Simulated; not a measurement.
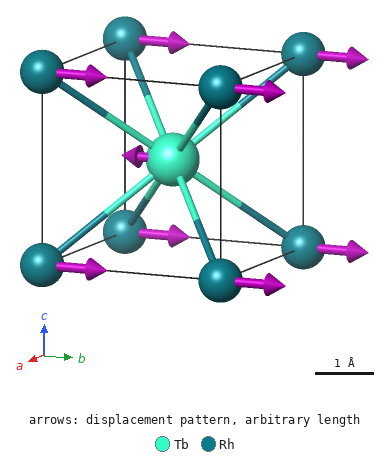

One vibrational mode of solid TbRh (a generated structure) at the zone centre. The purple arrows are the displacements of the atoms (eigenvector over the root of the mass), of arbitrary overall length and sign. The picture is a ball-and-stick view of the cell of the calculation, seen from a free direction.

These are results of an electronic-structure code, DFT PBE, scalar-relativistic, plane waves, PAW; 4f electrons in the core of a trivalent norm-conserving potential, not measurements.

Input
```yaml
crystal:
  lattice:
    - [3.4411457519, 0.0, 0.0]
    - [0.0, 3.4411457519, 0.0]
    - [0.0, 0.0, 3.4412052527]
  atoms:
    - { symbol: Tb, position: [0.5, 0.5, 0.5] }
    - { symbol: Rh, position: [0.0, 0.0, 0.0] }
basis:
  ecutwfc: 690
kpoints:
  mp_grid: { grid: [16, 16, 16] }
hamiltonian:
  xc: pbe
  pseudopotentials:
    kind: paw
    paw: { Tb: "pseudopotentials/pbe/nc/lanthanide_3plus/Tb.nc.paw" }
scf:
  occupations: { method: fermi_dirac, width: 0.15 }
output:
  eigenvalues: true
phonons:
  method: dfpt
  eigenvectors: true
```

Command:
```bash
dft run input.yaml --threads 1 --pin off --max-ram 2560MiB --backend cpu --events-out ev --progress --plain --runs-dir out
```

The frequencies depend somewhat on the k-mesh and the smearing.

**What mode is this, and where does it lie in the spectrum?**

This is the T₁u mode (triply degenerate; one member of the set is drawn) at 118 cm⁻¹, the only optical level, infrared-active by symmetry. The Rh sublattice moves against the Tb sublattice, along b; the kinetic energy is shared as Rh 61 %, Tb 39 %. The crystal is a metal, so free carriers screen the infrared response.

The PBE phonon run behind this needed 23 min on one thread of Intel Xeon at 2.5 GHz (Skylake/Cascade Lake), with a peak memory of 2.3 GiB. The host was shared, so the time is rough. The program was a development build.
